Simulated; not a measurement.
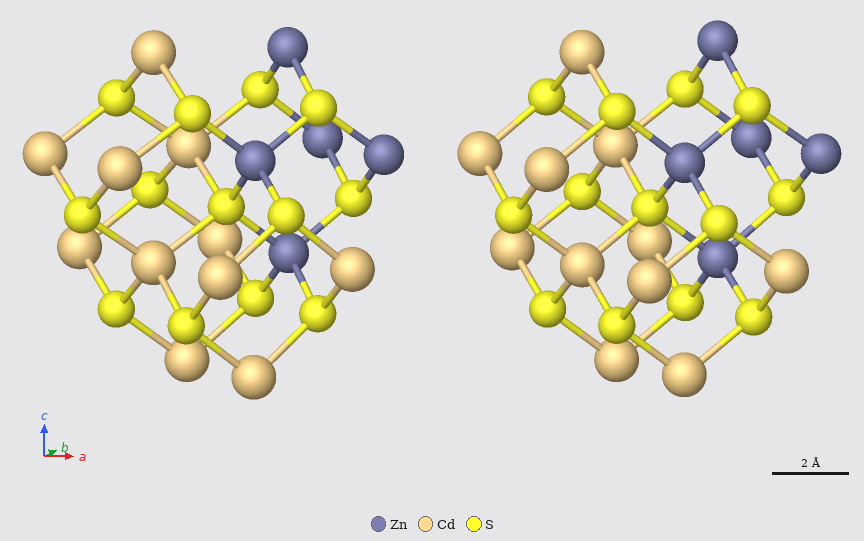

Two geometries of crystalline Zn8Cd24S32 (a generated structure, set up in P1), drawn at one scale. One is the start of a relaxation, the other its converged end. A ball-and-stick model of the atoms within 5.0 Å of the atom that moves most (axes of the cell of the calculation), seen slightly off an axis.

The calculation used DFT, PBEsol, PAW, plane waves. Set-up: plane-wave cutoff 420 eV; k-point mesh 1 × 1 × 1; mesh shifted by (0.25, 0.25, 0.25); no spin polarisation; cell relaxed at fixed shape; force threshold 0.03 eV/Å; at most 80 steps.

**Which geometry has the lower energy?**

The left one is the relaxed one. The largest move relative to the cell is that of an S atom, 0.26 Å roughly along [3 0 1]. Largest moves by element: S 0.26 Å, Zn 0.18 Å, Cd 0.15 Å. The drawn cell changes as follows: a = b = c 11.415 → 11.408 Å (−0.1 %); the volume changes by −0.2 %. Some distances before and after: S–Zn 2.543 → 2.344 Å, S–Zn 2.522 → 2.332 Å, S–Zn 2.521 → 2.367 Å, S–Zn 2.507 → 2.356 Å. Among the angles between lasting bonds that change: Zn–S–Zn 109.0° → 115.0°, Cd–S–Cd 109.7° → 104.0°, S–Cd–S 109.9° → 104.4°. The space group stays P1 (No. 1). Over 4 geometry steps the energy falls by 2.728 eV per cell of the calculation. The largest force component goes from 1.4 to 0.02 eV/Å. The pressure goes from 0.79 to 0.01 GPa.

Time and hardware: the run behind this (64 atoms in its input) took 8.9 s on one NVIDIA GB300 GPU, with 8 threads of Arm Neoverse V2. The command was `dft run in.yaml --threads 8 --pin off --max-ram 118750MiB --runs-dir r --events-out ev --progress --plain --backend cuda --devices 0,`. The host was shared with other jobs. The program was a development build.
